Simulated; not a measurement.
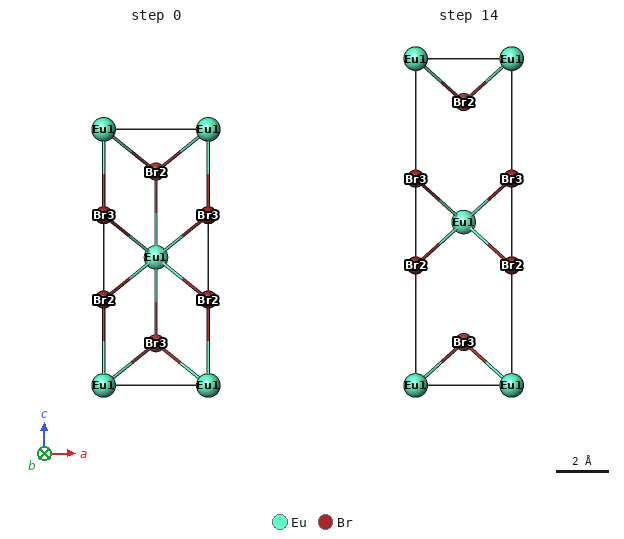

The structure of solid EuBr2 (built on the MoSi2 type) before (left) and after (right) a relaxation, at one scale.

The picture is a ball-and-stick view of the conventional cell (2 times the calculation's cell), seen along the b axis. Lengths and directions refer to the drawn axes.

All numbers below come from an electronic-structure code, DFT PBEsol, scalar-relativistic, plane waves, PAW.

Input
```yaml
crystal:
  lattice:
    - [-2.0289924317, 2.0289924317, 4.9660450368]
    - [2.0289924317, -2.0289924317, 4.9660450368]
    - [2.0289924317, 2.0289924317, -4.9660450368]
  atoms:
    - { symbol: Eu, position: [0.0, 0.0, 0.0], spin: 7.0 }
    - { symbol: Br, position: [0.3353, 0.3353, 0.0] }
    - { symbol: Br, position: [0.6647, 0.6647, 0.0] }
basis:
  ecutwfc: 420
  ecutrho_ratio: 4
kpoints:
  mp_grid: { grid: [10, 10, 10] }
hamiltonian:
  xc: pbesol
scf:
  occupations: { method: gaussian, width: 0.05 }
output:
  forces: true
  stress: true
  eigenvalues: true
  populations: true
magnetization:
  spin_polarized: true
relax:
  f_tol: 0.01
  max_steps: 60
  cell: { stress_tol: 0.04 }
```

Launched with:
```bash
dft run input.yaml --threads 4 --pin off --max-ram 4096MiB --backend cpu --events-out ev --progress --plain --runs-dir out
```

**What changed between the two?**

The energy falls by 0.235 eV per cell of the calculation in 12 accepted moves (14 points after the start). The largest force component goes from 0.68 to 0.0036 eV/Å. Pressure: −1.46 GPa at the start and 0.00 GPa at the end. At 2 points the geometry stayed and the basis and grid were re-selected for the new cell (energy shift of 12.1 meV per cell of the calculation at most each time). The largest moves relative to the cell, 0.41 Å, are those of Br2 and Br3. Br3 goes along −c. Eu stays in place. Cell: a = b 4.058 → 3.725 Å (−8.2 %), c 9.932 → 12.674 Å (+27.6 %). Volume +7.5 %. Near-neighbour distances that change, for instance: Eu1–Br2 3.330 → 4.655 Å, Br2–Br3 3.332 → 3.971 Å, Eu1–Br2 (another image) 3.303 → 3.125 Å. Bonds break: Eu1–Br2 (3.33 → 4.65 Å), Eu1–Br3 (3.33 → 4.65 Å). Among the angles between lasting bonds that change: Eu1–Br2–Eu1 120.6° → 114.9°, Eu1–Br2–Eu1 75.8° → 73.2°. The space group stays I4/mmm (No. 139). The run took 4.5 min on 4 threads of Arm Neoverse N1 (shared host), peak memory 0.7 GiB.

Limits of the set-up: 4f states are treated without a Hubbard U.
